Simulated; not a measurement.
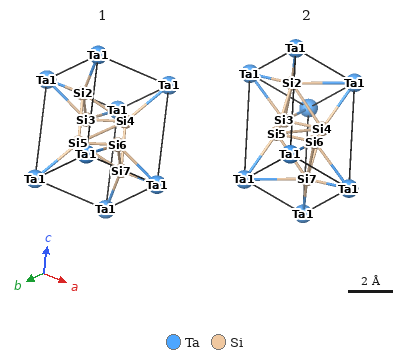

Two geometries of a crystal of TaSi6 (a generated structure, set up in P-1) (coarse preliminary run), drawn at one scale. One is the start of a relaxation, the other its converged end. A ball-and-stick model of the cell of the calculation, seen from a free direction.

Level of theory: DFT PBE, scalar-relativistic, plane waves, PAW. Settings: plane-wave cutoff 420 eV; k-point mesh 4 × 4 × 4; occupations gaussian; smearing width 0.1 eV; no spin polarisation; cell and atoms relaxed; force threshold 0.04 eV/Å; at most 70 steps.

Q: Which one is relaxed?

A: Structure 1 is the relaxed one. The largest moves relative to the cell, 0.66 Å, are those of Si2 and Si7. Si2 goes along [−3 2 −2]. Ta stays in place. The drawn cell changes as follows: a 4.339 → 4.660 Å (+7.4 %), b 4.732 → 4.666 Å (−1.4 %), c 5.747 → 5.478 Å (−4.7 %), α 77.6° → 79.6°, β 85.9° → 80.9°, γ 66.6° → 75.8°; the volume changes by +6.7 %. Among the contacts that change: Si2–Si7 2.753 → 3.953 Å, Ta1–Si2 2.990 → 4.152 Å, Si2–Si6 2.565 → 3.141 Å, Si3–Si6 3.455 → 2.893 Å. Bond angles that change, for instance: Ta1–Si4–Si2 70.3° → 107.7°, Si5–Si2–Si7 115.9° → 148.9°, Si4–Si2–Si7 172.9° → 140.0°. The space group stays P-1 (No. 2). After 11 accepted moves (15 points after the start) the energy has fallen by 0.662 eV per cell of the calculation. The largest force component goes from 0.23 to 0.0063 eV/Å. The pressure goes from 0.50 to 0.11 GPa. The line search rejected the trial steps at points 4, 9, 11 of the run, counted from 0. At 1 point the geometry stayed and the basis and grid were re-selected for the new cell (energy shift of 17.0 meV per cell of the calculation at most each time). Cost: 3.5 min on 1 thread of Arm Neoverse N1, on a shared host, peak memory 0.41 GiB.
